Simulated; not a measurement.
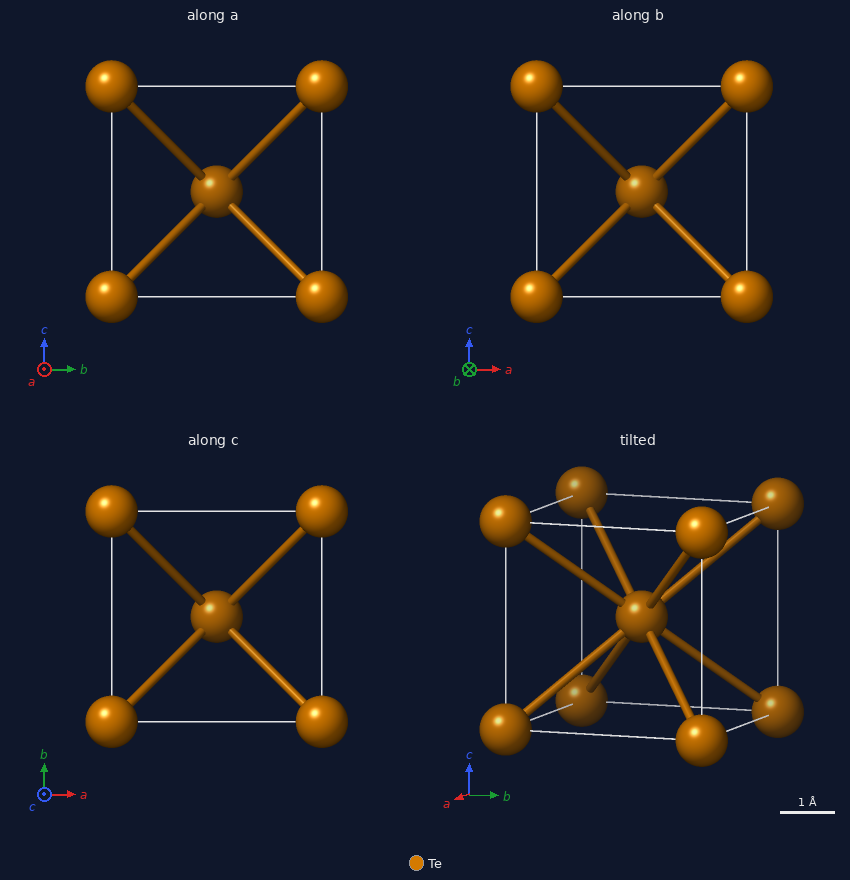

Structure drawing (ball-and-stick), viewed along the a axis, along the b axis, along the c axis and slightly off an axis. Lines trace the edges of the conventional unit cell.

Lattice parameters: a = 3.949 Å, b = 3.949 Å, c = 3.949 Å, α = 90.00°, β = 90.00°, γ = 90.00°. Put a along x and b in the xy plane.

Question: Reconstruct the structure as a POSCAR file.

Answer:
```
Te
1.0
     3.949    0.000    0.000
     0.000    3.949    0.000
     0.000    0.000    3.949
Te
2
Direct
  0.0000 0.0000 0.0000
  0.5000 0.5000 0.5000
```

Provenance: a structure type filled with this element by a generator (whether the element takes this form wasn't checked). Earlier steps of the study may have refined or changed the cell and positions. The program was used for an electronic-structure calculation on it.

Time and hardware: the r2SCAN equation of state behind this needed 6 s (wall time) on one thread of Intel Xeon Platinum 8259CL (Skylake/Cascade Lake). The host was shared, and the program was a development build.
